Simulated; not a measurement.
**Al₃Cu: density, localisation and related maps**

The calculation's input:

```
crystal:
  lattice:
    - [2.817254309, 0.0, 0.0]
    - [-1.4086271545, 2.4398138005, 0.0]
    - [0.0, 0.0, 8.8516003024]
  atoms:
    - { symbol: Al, position: [0.6666666667, 0.3333333333, 0.5] }
    - { symbol: Al, position: [0.3333333333, 0.6666666667, 0.2310363042] }
    - { symbol: Al, position: [0.3333333333, 0.6666666667, 0.7689636958] }
    - { symbol: Cu, position: [0.6666666667, 0.3333333333, 0.0] }
basis:
  ecutwfc: 420
kpoints:
  mp_grid: { grid: [18, 18, 6] }
  band_path:
    path:
      - [[0.0, 0.0, 0.0], [0.5, 0.0, 0.0], [0.33333333, 0.33333333, 0.0], [0.0, 0.0, 0.0], [0.0, 0.0, 0.5], [0.5, 0.0, 0.5], [0.33333333, 0.33333333, 0.5], [0.0, 0.0, 0.5]]
      - [[0.5, 0.0, 0.5], [0.5, 0.0, 0.0]]
      - [[0.33333333, 0.33333333, 0.5], [0.33333333, 0.33333333, 0.0]]
    npoints: 14
hamiltonian:
  xc: pbe
scf:
  occupations: { method: gaussian, width: 0.1 }
  n_extra_bands: 10
output:
  forces: true
  stress: true
  eigenvalues: true
  populations: true
  dos: { projected: true, de: 0.02, nscf_kmesh: { grid: [22, 22, 8] } }
  bader: true
  write_density: true
  write_potential: true
  elf: true
  volumetric_format: npy
```

Command:

```sh
dft run input.yaml --threads 1 --pin off --max-ram 2560MiB --backend cpu --events-out ev --progress --plain --runs-dir out
```

Below, planes, directions and counts refer to the conventional cell (a = 2.82 Å, b = 2.82 Å, c = 8.85 Å, α = 90.00°, β = 90.00°, γ = 120.00°).

Space group P-6m2; a structure generated by program, which may or may not match a known phase; computed without spin polarisation.

Computed with DFT PBE, scalar-relativistic, plane waves, PAW.

In a PAW calculation such maps are meaningful between the atoms, not at the nuclei.

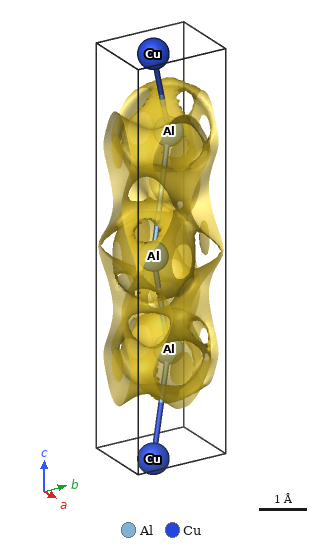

Figure 1. Isosurface of the ELF at 0.55 (yellow), seen slightly off an axis. Only the valence region is drawn (cores and ρ < 0.01 e/Å³ removed). Sticks mark near contacts.

Q: Describe the localisation domains.

A: The surface consists of sheets that run through the cell in two directions, counted in one cell of 4 atoms. Any copies at cell faces, edges or corners count once. Profiles from the grid: Al–Cu (2.61 Å): the ELF is about 0.45 at the midpoint. Al–Al (2.82 Å): the ELF peaks at about 0.65 between the atoms.

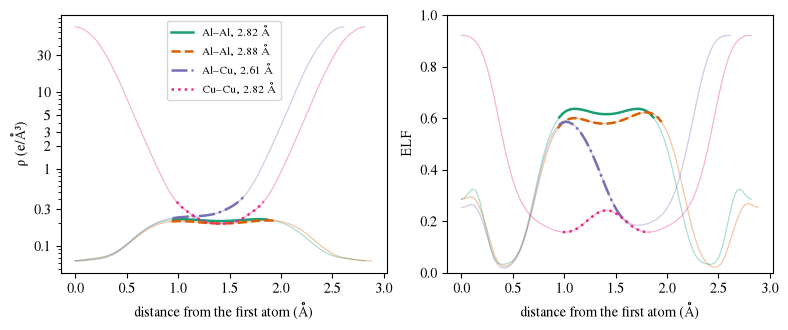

Figure 2. Valence pseudo-density and ELF along straight lines between neighbouring atoms. Thin, pale parts lie inside the atomic spheres.

Q: Compare the contacts.

A: Al–Al (2.82 Å): ρ is about 0.21 e/Å³ halfway; the ELF peaks at about 0.65 between the atoms.
Al–Al (2.88 Å): ρ at the midpoint is about 0.2 e/Å³; the ELF peaks at about 0.60 between the atoms.
Al–Cu (2.61 Å): the density is about 0.25 e/Å³ at the midpoint; the ELF is about 0.45 at the midpoint.
Cu–Cu (2.82 Å): ρ at the midpoint is about 0.19 e/Å³; the ELF is about 0.25 at the midpoint (no localised pair shows between them).

Q: Which way does charge flow, and how much by Bader's partition?

A: Electrons move from Al towards Cu. Bader charges: Al +0.05 to +0.35 and Cu −0.75 e.

Q: Does the calculation give a band gap?

A: It has no gap at the Fermi level at this level of theory.

Cost: the PBE single point behind this (4 atoms in its input) needed 82 s (wall time) on one thread of Arm Neoverse V1, with a peak memory of 0.48 GiB. The host was shared, and the program was a development build.
